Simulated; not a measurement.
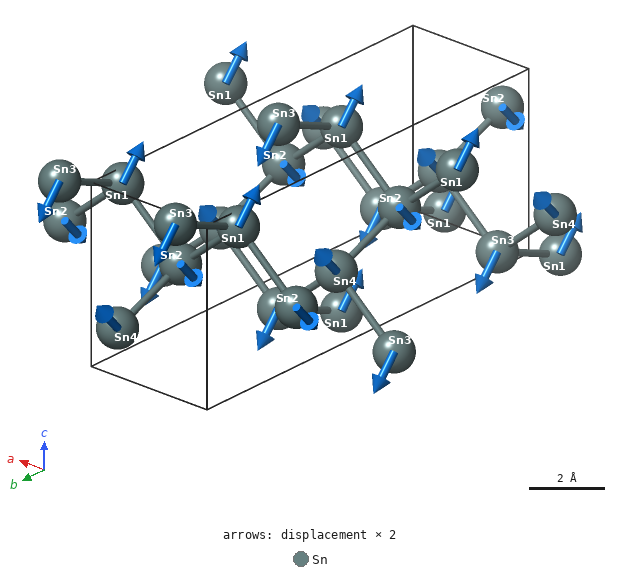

A relaxation of a crystal of Sn (built on the black phosphorus_64 type) (coarse preliminary run). The starting structure is drawn; blue arrows show the displacements (the part carried along by the change of the cell is left out), magnified 2 times.

A ball-and-stick model of the conventional cell (2 times the calculation's cell), seen from a free direction. Lengths and directions refer to the drawn axes.

Case: black phosphorus type (Cmce, No. 64).

All numbers below come from an electronic-structure code, DFT r2SCAN, scalar-relativistic, plane waves, PAW.

Input
```yaml
crystal:
  lattice:
    - [2.0670106638, -6.5569824684, 0.0]
    - [2.0670106638, 6.5569824684, 0.0]
    - [0.0, 0.0, 5.4703968022]
  atoms:
    - { symbol: Sn, position: [0.098, 0.902, 0.91] }
    - { symbol: Sn, position: [0.598, 0.402, 0.59] }
    - { symbol: Sn, position: [0.902, 0.098, 0.09] }
    - { symbol: Sn, position: [0.402, 0.598, 0.41] }
basis:
  ecutwfc: 500
kpoints:
  mp_grid: { grid: [4, 4, 4] }
hamiltonian:
  xc: r2scan
scf:
  occupations: { method: gaussian, width: 0.1 }
  lower_state_search: "off"
output:
  forces: true
  stress: true
  eigenvalues: true
relax:
  adjacent_minimum: "off"
  f_tol: 0.04
  max_steps: 70
  cell: { stress_tol: 0.4 }
```

**What happened in the run?**

After 9 accepted moves (11 points after the start) the energy has fallen by 1.909 eV per cell of the calculation. The largest force component goes from 1.1 to 0.033 eV/Å. Pressure: 4.54 GPa at the start and −0.20 GPa at the end. The line search rejected the trial step at point 8 of the run, counted from 0. At 1 point the geometry stayed and the basis and grid were re-selected for the new cell (energy shift of 0.5 meV per cell of the calculation at most each time). The largest moves relative to the cell, 0.64 Å, are those of Sn1, Sn2, Sn3 and Sn4. Sn3 goes roughly along [0 1 −2]. The drawn cell changes as follows: a 4.134 → 3.591 Å (−13.1 %), b 13.114 → 11.644 Å (−11.2 %), c 5.470 → 5.326 Å (−2.6 %); the volume changes by −24.9 %. Among the contacts that change: Sn1–Sn3 4.597 → 3.237 Å, Sn1–Sn2 4.256 → 3.212 Å, Sn1–Sn2 (another image) 2.709 → 3.211 Å, Sn1–Sn3 (another image) 2.752 → 3.129 Å. New near contacts form: Sn1–Sn2 (4.26 → 3.21 Å), Sn1–Sn3 (4.60 → 3.24 Å), Sn2–Sn4 (4.60 → 3.24 Å), Sn3–Sn4 (4.26 → 3.21 Å). Bond angles that change, for instance: Sn2–Sn1–Sn2 99.5° → 68.0°, Sn2–Sn1–Sn3 103.4° → 90.0°. The space group (tolerance 0.01 Å) goes from Cmce (No. 64) to Fmmm (No. 69). The run took about 4 core-minutes on a shared host.
